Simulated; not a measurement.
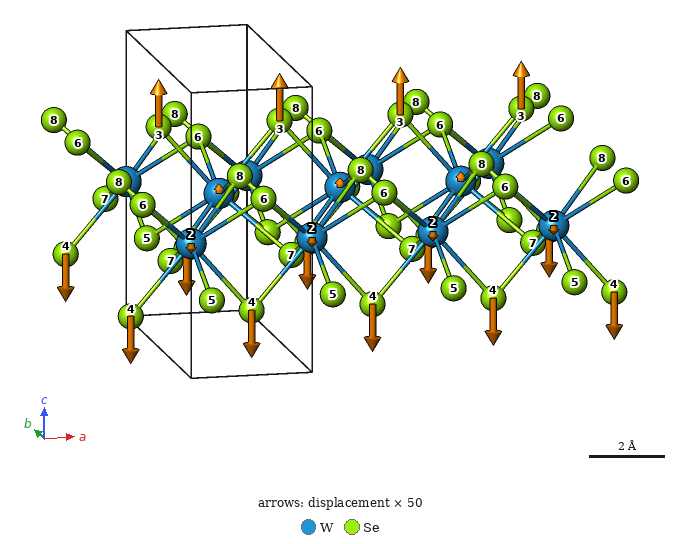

A relaxation of a crystal of WSe$_{3}$ (a generated structure, set up in Pmmn). The starting structure is drawn; orange arrows show the displacements (the part carried along by the change of the cell is left out), magnified 50 times.

The picture is a ball-and-stick view of the cell of the calculation, repeated 3 × 1 × 1 with one cell outlined, seen slightly off an axis.

Method: DFT PBE, scalar-relativistic, plane waves, PAW. Set-up: plane-wave cutoff 420 eV; k-point mesh 12 × 6 × 6; occupations gaussian; smearing width 0.1 eV; no spin polarisation; cell and atoms relaxed; force threshold 0.01 eV/Å; at most 80 steps.

Atoms of which element are displaced furthest, and by how much?

Selenium: up to 0.027 Å, against 0.006 Å for tungsten.

Describe the change and its energy.

Over 2 accepted moves (4 points after the start) the energy falls by 0.5 meV per atom. The largest force component goes from 0.11 to 0.0037 eV/Å. The pressure goes from −0.01 to −0.01 GPa. The line search rejected the trial step at point 1 of the run, counted from 0. At 1 point the geometry stayed and the basis and grid were re-selected for the new cell (energy shift of less than 0.05 meV per atom at most each time). The largest moves relative to the cell, 0.027 Å, are those of Se atoms. Largest moves by element: Se 0.027 Å, W 0.006 Å. The drawn cell changes as follows: a 3.343 → 3.324 Å (−0.6 %), b unchanged at 7.857 Å, c 7.888 → 7.875 Å (−0.2 %); the volume changes by −0.7 %. Near-neighbour distances that change, for instance: Se–W 2.548 → 2.556 Å, Se–W 2.698 → 2.692 Å. The space group stays Pmmn (No. 59).

Cost: the PBE cell relaxation behind this (8 atoms in its input) needed 7.7 min (wall time) on one thread of Arm Neoverse V2, with a peak memory of 1.2 GiB. Launch command: `dft run input.yaml --threads 1 --pin off --max-ram 2560MiB --backend cpu --events-out ev --progress --plain --runs-dir out`. The host was shared with other jobs. The program was a development build.
